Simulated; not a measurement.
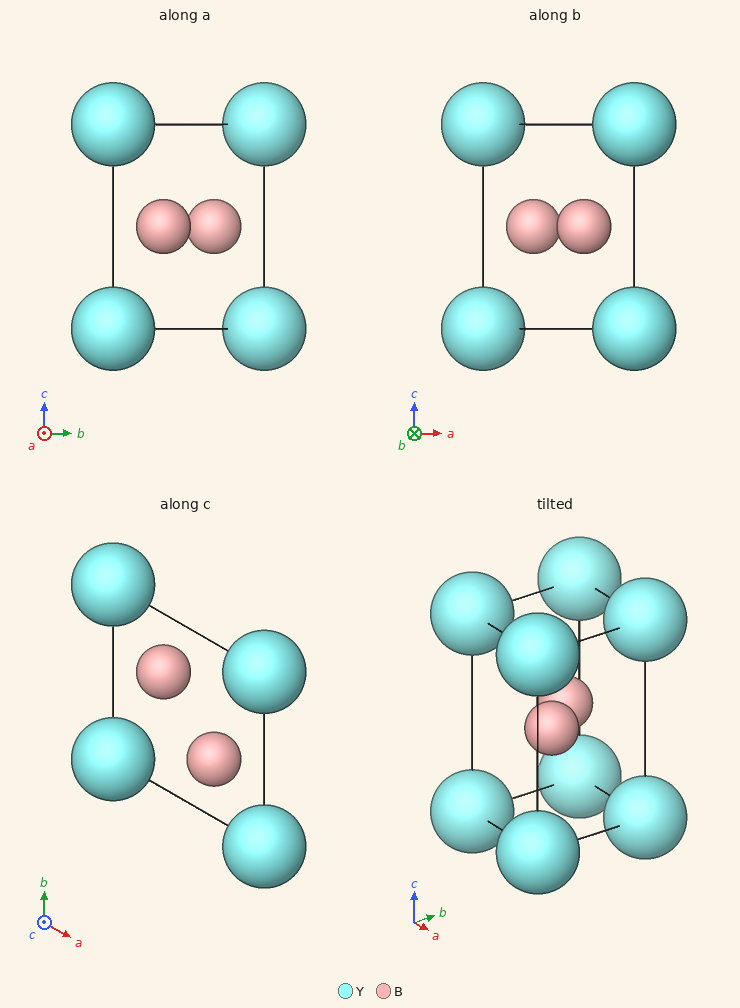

The structure above is drawn in spheres-only style and viewed along the a axis, along the b axis, along the c axis and slightly off an axis. One conventional unit cell is framed, with atoms on its boundary repeated.

Lattice parameters: a = 3.234 Å, b = 3.234 Å, c = 3.786 Å, α = 90.00°, β = 90.00°, γ = 120.00°.

Convert the drawing into a table of Wyckoff sites.

Space group P6/mmm (No. 191).
| atom | site | x | y | z |
| --- | --- | --- | --- | --- |
| Y | 1a | 0.0000 | 0.0000 | 0.0000 |
| B | 2d | 0.3333 | 0.6667 | 0.5000 |

The starting point was a structure type known for this compound. The cell was then strained or its atoms displaced on purpose. It was relaxed at fixed volume with DFT PBE, scalar-relativistic, plane waves, PAW.

At this level of theory the run's own cell isn't at rest (compressed, at 10 GPa), so its distances can differ from those at equilibrium, the more so the softer the solid.

The PBE fixed-volume relaxation behind this (3 atoms in its input) took 3.8 s on 2 threads of Arm Neoverse V1, with a peak memory of 0.34 GiB. The host was shared, so the time is rough. The program was a development build.
